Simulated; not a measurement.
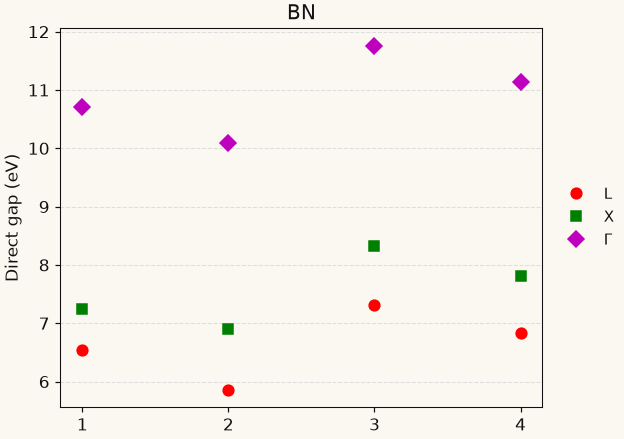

Direct gap at each named k point, by several methods on one cell of rocksalt BN, space group Fm-3m, 2 atoms in the primitive cell, relaxed with r2SCAN; cubic a = 3.492 Å. All runs are without spin-orbit coupling and carry no moments. The cell is at 4 GPa in PBE. The smallest gap is indirect or lies off these points.

Which column is which method? They are G0W0@HSE06, r2SCAN, G0W0@PBE and PBE.

1 is r2SCAN; 2 is PBE; 3 is G0W0@HSE06; 4 is G0W0@PBE.

```
    method  program  L (eV)  X (eV)  Γ (eV)
       PBE  unnamed    5.86    6.90   10.09
    r2SCAN  unnamed    6.54    7.25   10.71
  G0W0@PBE  unnamed    6.84    7.81   11.14
G0W0@HSE06  unnamed    7.31    8.32   11.76
```

Settings. PBE: built-in PAW set, 12×12×12 k mesh, 420 eV cutoff, Fermi-Dirac smearing of 0.02 eV. r2SCAN: built-in PAW set, 12×12×12 k mesh, 500 eV cutoff, fixed occupations. G0W0@PBE: PBE, built-in PAW set, 8×8×8 k mesh, 420 eV cutoff, fixed occupations, G0W0 with empty bands 44, screening cutoff 150 eV and frequency treatment contour deformation. G0W0@HSE06: HSE06, built-in PAW set, 8×8×8 k mesh, 420 eV cutoff, fixed occupations, G0W0 with empty bands 58, screening cutoff 180 eV and frequency treatment contour deformation.

These are four of the 7 methods that were run on this cell. The usual form of BN is layered hexagonal. LDA, GGA and most meta-GGA functionals understate gaps. r2SCAN and G0W0@HSE06: the PAW data sets were made with another functional. G0W0@PBE and G0W0@HSE06: the k mesh is thin for GW. Over all k points computed the smallest gap is 1.20 eV in PBE, 1.34 eV in r2SCAN, 1.88 eV in G0W0@PBE and 2.24 eV in G0W0@HSE06, from the valence top at a point off the named ones to the conduction bottom at X. The GW runs differ in bands or cutoffs. The GW values are at finite bands, cutoffs and mesh, short of the basis limit.

Cost: 4 timed runs behind this (inputs of 2 atoms) took 0.71 to 18 s of wall time each, on 2 to 4 threads of AMD EPYC 7R13 (Zen 3) or Arm Neoverse N1, plus one NVIDIA H100 GPU for one of the runs. Of these: PBE single point, 0.71 s on 4 threads; r2SCAN single point, 1.1 s on 4 threads. The times give a sense of scale, and aren't a controlled comparison. The hosts were shared, so the times are rough. The program was a development build.
